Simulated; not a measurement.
CuF

Input

```
crystal:
  lattice:
    - [2.8644951773, 0.0, 0.0]
    - [-1.4322475886, 2.4807255925, 0.0]
    - [0.0, 0.0, 6.807746204]
  atoms:
    - { symbol: Cu, position: [0.3333333333, 0.6666666667, 0.0460751685] }
    - { symbol: Cu, position: [0.6666666667, 0.3333333333, 0.5460751685] }
    - { symbol: F, position: [0.3333333333, 0.6666666667, 0.3289248315] }
    - { symbol: F, position: [0.6666666667, 0.3333333333, 0.8289248315] }
kpoints:
  mp_grid: { grid: [12, 12, 4] }
hamiltonian:
  xc: pbesol
scf:
  occupations: { method: fermi_dirac, width: 0.02 }
relax:
  f_tol: 0.005
  cell: {}
output:
  write_density: true
  write_potential: true
  elf: true
  volumetric_format: npy
```

Launched as:

```sh
dft run input.yaml --threads 2 --pin off --max-ram 2211MiB --backend cpu --events-out ev --progress --plain --runs-dir out
```

Below, planes, directions and counts refer to the conventional cell (a = 2.75 Å, b = 2.75 Å, c = 6.75 Å, α = 90.00°, β = 90.00°, γ = 120.00°).

The fields are those of the run's last geometry, not of the input's.

Space group P6₃mc; started from the wurtzite prototype, which need not be the ambient phase; computed without spin polarisation.

Level of theory: DFT, PBEsol, plane waves, PAW.

> What will maps of the valence pseudo-density and electron localisation function show?

Cu–F (1.90 Å): the density is about 0.64 e/Å³ at the midpoint; the ELF peaks at about 0.80 in the valence shell of F, 0.5 Å from its nucleus, and is about 0.15 at the midpoint (no shared electron pair shows on this line).

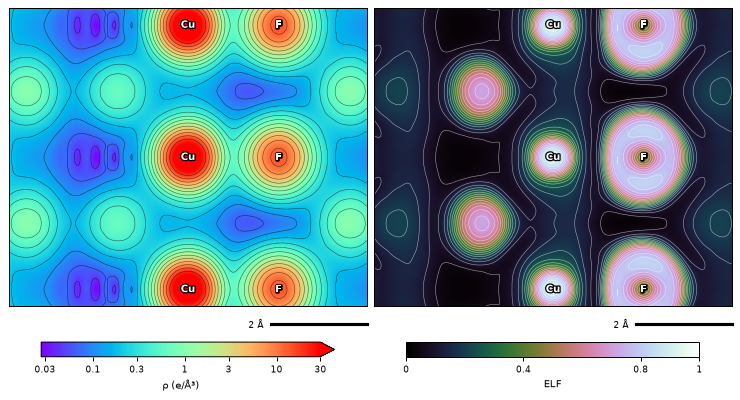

Computed valence pseudo-density and electron localisation function on the (11̄0) plane of the conventional cell, in this order. Atoms just off the plane (Cu, 0.8 Å away and F, 0.8 Å away) can leave unmarked features too.

Core electrons are frozen (PAW), and the valence fields are smoothed inside the atomic spheres.

Timing: the PBEsol relaxation behind this (4 atoms in its input) took 36 s on 2 threads of Arm Neoverse V1, with a peak memory of 0.35 GiB. The host was shared, and the program was a development build.
